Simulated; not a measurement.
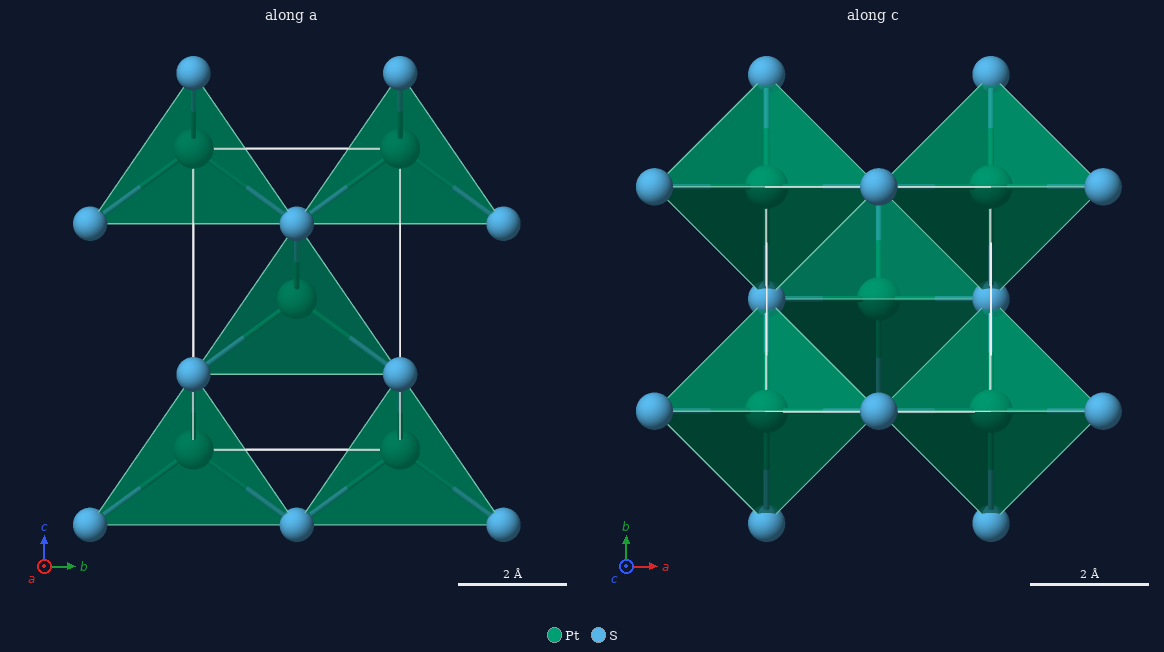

Structure drawing (polyhedral), viewed along the a axis and along the c axis. Lines trace the edges of the conventional unit cell. A few atoms beyond the faces are included.

PtS, space group I-4m2 (No. 119), a = 3.83 Å, b = 3.83 Å, c = 5.58 Å, α = 90.00°, β = 90.00°, γ = 90.00°.

Computational set-up: DFT PBE, scalar-relativistic, plane waves, PAW, 420 eV cutoff, k-points about 0.20 Å⁻¹ apart, Gaussian smearing of 0.05 eV, collinear spins.

> How large a gap does the method give, if there is one?

A metal: bands cross the Fermi level.

> State the hydrostatic pressure.

The computed pressure is -3.2 GPa (stretched: it would shrink).

The cell started as a structure type filled with these elements by a generator (whether the compound takes this form wasn't checked). The cell was then strained or its atoms displaced on purpose. It went into a calculation with the program.

The PBE single point behind this (2 atoms in its input) took 8 s (wall time) on 2 threads of Arm Neoverse V2, with a peak memory of 0.43 GiB. The host was shared, so the time is rough. The program was a development build.
